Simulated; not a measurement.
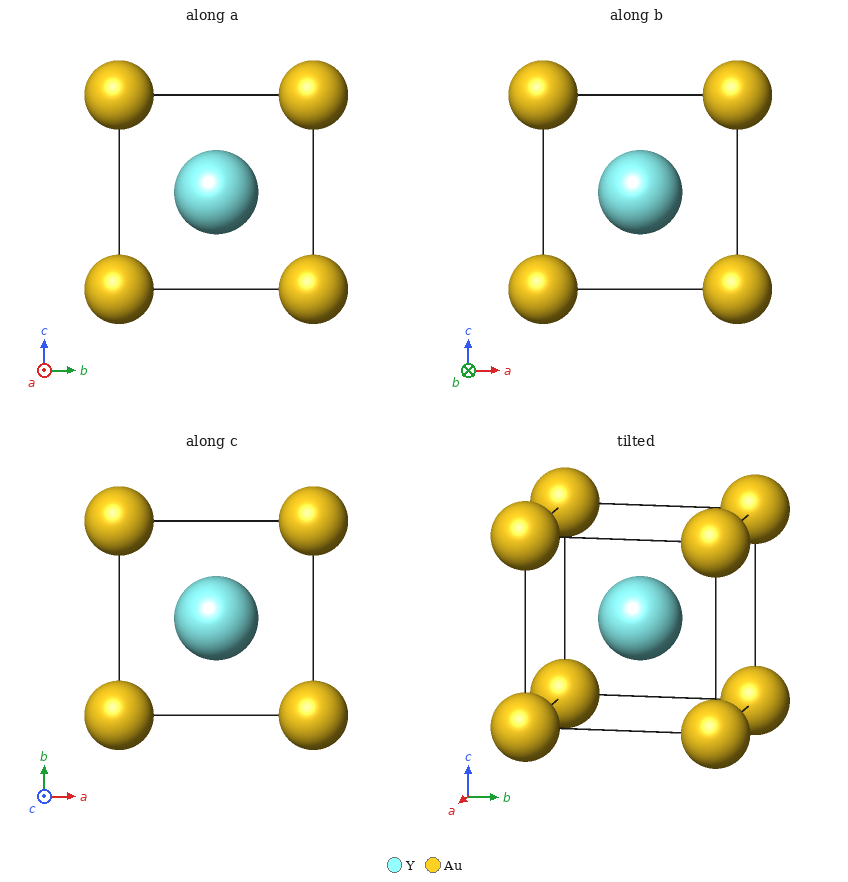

Figure: spheres-only view along the a axis, along the b axis, along the c axis and slightly off an axis. The parallelepiped is the conventional unit cell.

Lattice parameters: a = 3.605 Å, b = 3.605 Å, c = 3.605 Å, α = 90.00°, β = 90.00°, γ = 90.00°.

### Convert the drawing into a table of Wyckoff sites.

Space group Pm-3m (No. 221).
```csv
atom,site,x,y,z
Y,1b,0.5000,0.5000,0.5000
Au,1a,0.0000,0.0000,0.0000
```

The initial geometry was a structure type filled with these elements by a generator (whether the compound takes this form wasn't checked). It is drawn as it came out of a relaxation with the program, DFT PBE, scalar-relativistic, plane waves, PAW.

A run of the PBE cell relaxation behind this (2 atoms in its input) took 36 s of wall time on one thread of Arm Neoverse V2, with a peak memory of 0.41 GiB. The host was shared, and the program was a development build.
